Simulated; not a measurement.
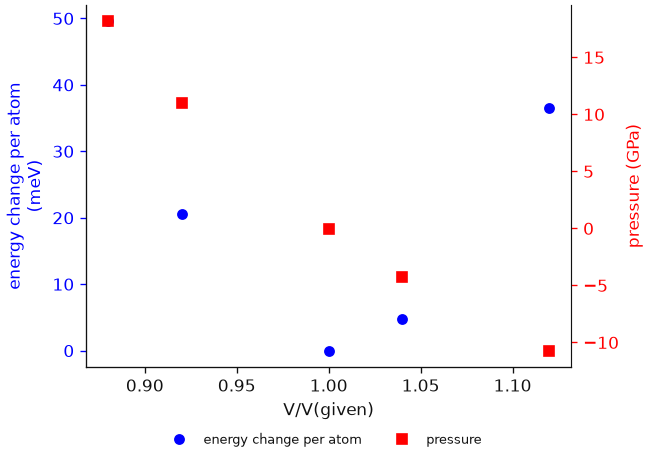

The figure shows the energy change per atom and pressure against V/V(given) for Be, space group Fm-3m (No. 225).

Cell as given: a = 2.254 Å, b = 2.254 Å, c = 2.254 Å, α = 60.00°, β = 60.00°, γ = 60.00°; 1 atom.

Method: plane-wave DFT, scalar-relativistic PAW made under PBE with cores redone for the functional, no dispersion; the given relaxed cell is scaled uniformly, energy at zero smearing counts from the unscaled cell, pressure at the given Fermi-Dirac smearing is positive in compression. Level: RPBE, no spin polarisation.

| setting | value |
| --- | --- |
| wave cutoff | 420 eV |
| smearing width | 0.1 eV |
| k mesh | 19×19×19 |

V(given) is 8.10 Å³/atom.

The points at V/V(given) 0.96 and 1.08 are left out of the plot. What values does the calculation give there?

| V/V(given) | energy change per atom (meV) | pressure (GPa) |
| --- | --- | --- |
| 0.96 | 4.70 | 5.00 |
| 1.08 | 17.41 | −7.77 |

Run times: 7 timed runs behind this (RPBE equation of state) needed 0.57 to 0.84 s of wall time each (median 0.64 s), on 2 threads of Arm Neoverse V1. The hosts were shared with other jobs. The program was a development build.
